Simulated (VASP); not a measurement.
```cif
data_structure
_symmetry_space_group_name_H-M 'P 1'
_symmetry_Int_Tables_number 1
_cell_length_a 3.6102
_cell_length_b 3.6102
_cell_length_c 18.8800
_cell_angle_alpha 90.000
_cell_angle_beta 90.000
_cell_angle_gamma 120.000
_cell_volume 213.10
loop_
_atom_site_label
_atom_site_type_symbol
_atom_site_fract_x
_atom_site_fract_y
_atom_site_fract_z
_atom_site_occupancy
S1 S 0.33333 0.66667 0.42302 1
S2 S 0.66667 0.33333 0.57698 1
Hf1 Hf 0.00000 0.00000 0.50000 1
```

Level of theory: Kohn-Sham DFT of a periodic cell, PBE, spin-orbit coupling, VASP PAW PBE potentials, recommended (VASP 6.6.1).

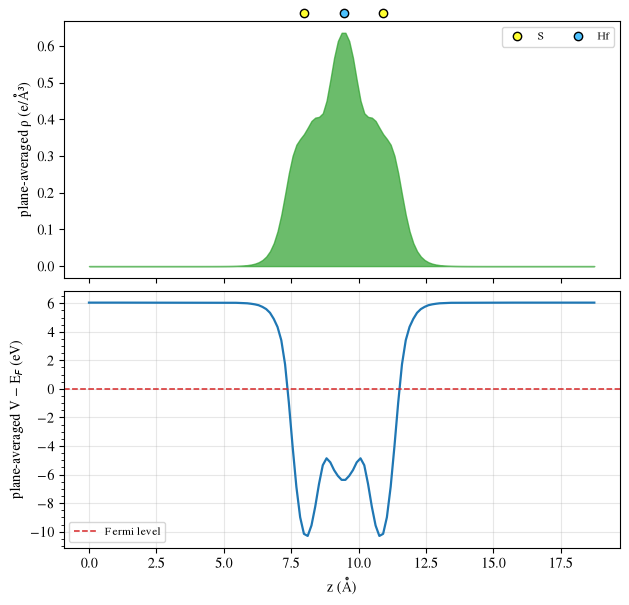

HfS2. Plane average of the electrostatic potential (local pseudopotential plus Hartree) felt by an electron and of the valence electron density across the slab. Circles mark the heights of the atoms.

In a PAW calculation such maps are meaningful between the atoms, not at the nuclei.

Question: How far above the Fermi level of the calculation is the vacuum level?

Answer: 6.0 eV. The slab has a gap, so where the Fermi level lies in it, or at its edge, is a convention, and this isn't a work function in the metallic sense.

Question: How thick is the slab, and how wide the vacuum?

Answer: The outermost nuclei are 2.9 Å apart, in 3 atomic planes; the rest of the cell's height, 16.0 Å, is vacuum.

Run time: the VASP run behind this took 7 min of wall time on 4 MPI ranks of Intel Xeon Platinum 8375C (Ice Lake). The command was `mpirun -np 4 vasp_ncl > vasp.out`. The host was shared, so the time is rough.
